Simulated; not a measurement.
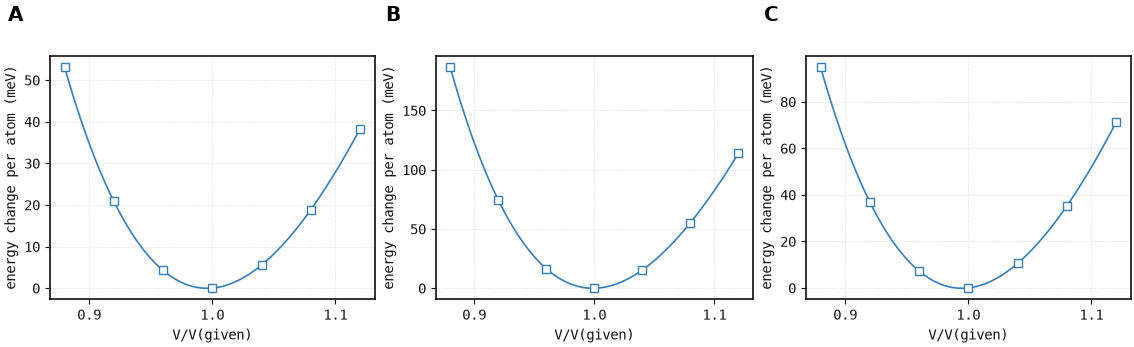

Each panel shows the energy change per atom against V/V(given) for one of these solids: Co, Fd-3m (No. 227), 15.7 Å³/atom; Pt, P6/mmm (No. 191), 17.1 Å³/atom; Si, Im-3m (No. 229), 16.4 Å³/atom.

Computed with an electronic-structure code: plane-wave DFT, scalar-relativistic PAW made under PBE with cores redone for the functional, no dispersion; the given relaxed cell is scaled uniformly, energy at zero smearing counts from the unscaled cell, pressure at the given Fermi-Dirac smearing is positive in compression. Level: BLYP, no spin polarisation.

Q: Match the panels to the solids.

A: A is Si (energy change per atom from 0.00 meV to 53.13 meV, V0 16.37 Å³/atom, B0 60.5 GPa); B is Pt (energy change per atom from 0 meV to 187 meV, V0 17.04 Å³/atom, B0 187 GPa); C is Co (energy change per atom from 0.00 meV to 94.91 meV, V0 15.57 Å³/atom, B0 116 GPa).

For Co, limits of the calculation: held non-magnetic: a magnetic state may lie lower.

Timing: 21 timed runs behind this (BLYP equation of state) needed 0.66 to 6.5 s of wall time each (median 0.88 s), on 2 threads of various AMD EPYC and Intel Xeon processors. The hosts were shared, and the program was a development build.
